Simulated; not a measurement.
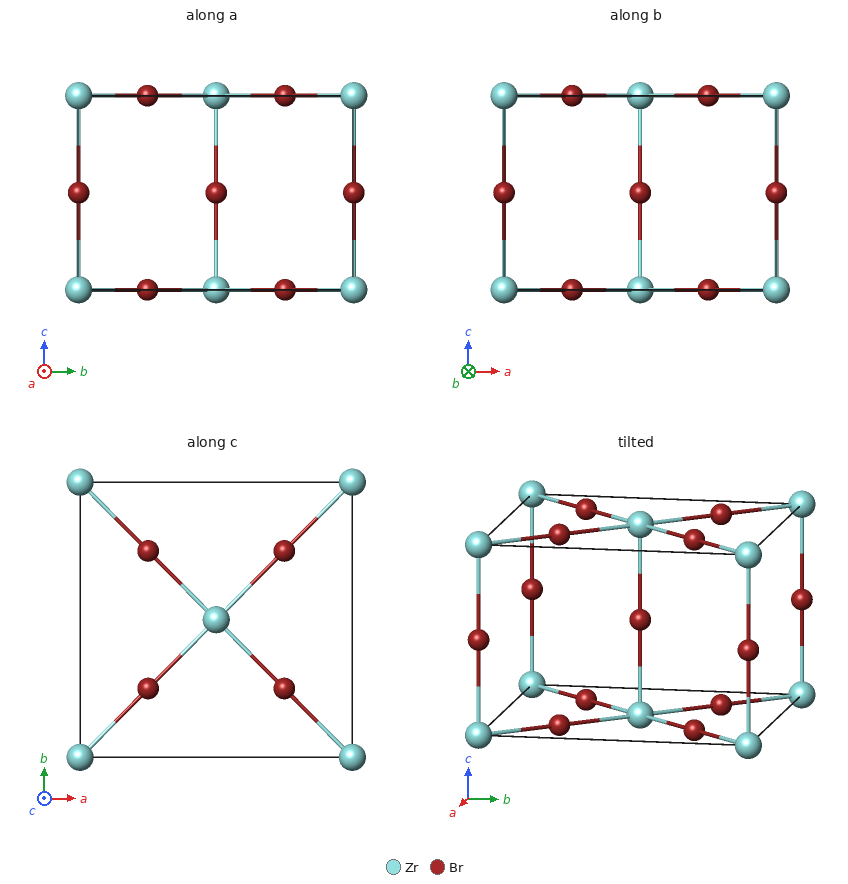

The image is a ball-and-stick drawing of a crystal, viewed along the a axis, along the b axis, along the c axis and slightly off an axis. Lines trace the edges of the conventional unit cell.

Lattice parameters: a = 7.5119 Å, b = 7.5917 Å, c = 5.3547 Å, α = 90.000°, β = 90.000°, γ = 90.000°.

Set out the cell and atoms as a CIF with its space group and independent sites.

Answer.
```cif
data_structure
_symmetry_space_group_name_H-M 'C m m m'
_symmetry_Int_Tables_number 65
_cell_length_a 7.5119
_cell_length_b 7.5917
_cell_length_c 5.3547
_cell_angle_alpha 90.000
_cell_angle_beta 90.000
_cell_angle_gamma 90.000
_cell_volume 305.37
loop_
_atom_site_label
_atom_site_type_symbol
_atom_site_symmetry_multiplicity
_atom_site_Wyckoff_symbol
_atom_site_fract_x
_atom_site_fract_y
_atom_site_fract_z
_atom_site_occupancy
Zr1 Zr 2 a 0.5000 0.5000 0.0000 1
Br1 Br 4 e 0.2500 0.7500 0.0000 1
Br2 Br 2 d 0.5000 0.5000 0.5000 1
```

The structure was taken from a random cell made by a generator, so it need not be a real form of the compound. Earlier steps of the study, as a rule a relaxation of our own, may have changed the cell and positions, so they can lie some per cent off the listed ones. An electronic-structure calculation with the program was run on it.

Run time: the PBE single point behind this (4 atoms in its input) took 35 s of wall time on one thread of Intel Xeon at 2.5 GHz (Skylake/Cascade Lake), with a peak memory of 0.47 GiB. Command: `dft run input.yaml --threads 1 --pin off --max-ram 2560MiB --backend cpu --events-out ev --progress --plain --runs-dir out`. The host was shared, and the program was a development build.
